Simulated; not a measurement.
Structure of ThTe:

```cif
data_structure
_symmetry_space_group_name_H-M 'P-6m2'
_symmetry_Int_Tables_number 187
_cell_length_a 4.3380
_cell_length_b 4.3380
_cell_length_c 4.2336
_cell_angle_alpha 90.000
_cell_angle_beta 90.000
_cell_angle_gamma 120.000
_cell_volume 69.00
loop_
_atom_site_label
_atom_site_type_symbol
_atom_site_symmetry_multiplicity
_atom_site_Wyckoff_symbol
_atom_site_fract_x
_atom_site_fract_y
_atom_site_fract_z
_atom_site_occupancy
Th1 Th 1 a 0.00000 0.00000 0.00000 1
Te1 Te 1 f 0.66667 0.33333 0.50000 1
```

Structure used: the input geometry of an electronic-structure calculation (not necessarily at equilibrium); the starting structure was generated, so it need not be a known form of this composition.

### Where will the first 2 clear peaks of its X-ray PDF lie (peak width σ = 0.12 Å), and from which pairs do they come?

1. 3.28 Å: Th–Te at 3.28 Å
2. 4.31 Å: Th–Th at 4.23–4.34 Å; Te–Te at 4.23–4.34 Å

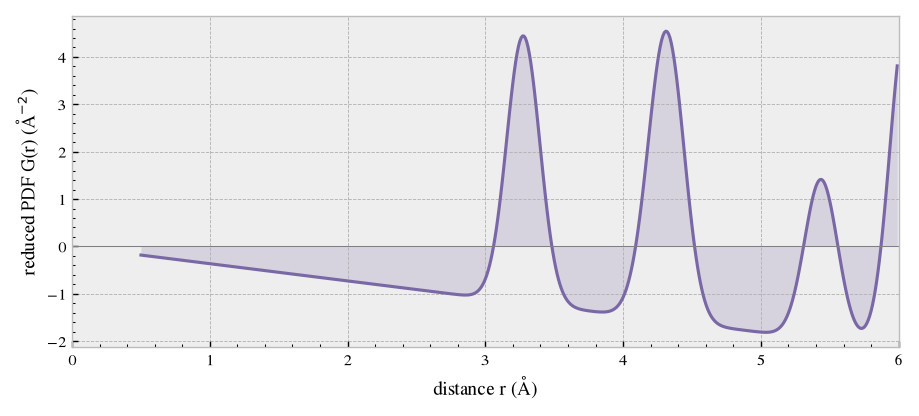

Simulated X-ray pair distribution function, G(r) = R(r)/r − 4πρ₀r, summed over the atomic distances of the structure with each pair weighted by the product of the atomic numbers (X-ray weights at Q = 0); every distance is a Gaussian of σ = 0.12 Å, damped by exp(−(Q_damp r)²/2) with Q_damp = 0.020 Å⁻¹.

Cost: the PBEsol single point behind this (2 atoms in its input) needed 0.6 s (wall time) on 4 threads (processor not recorded). The program was a development build.
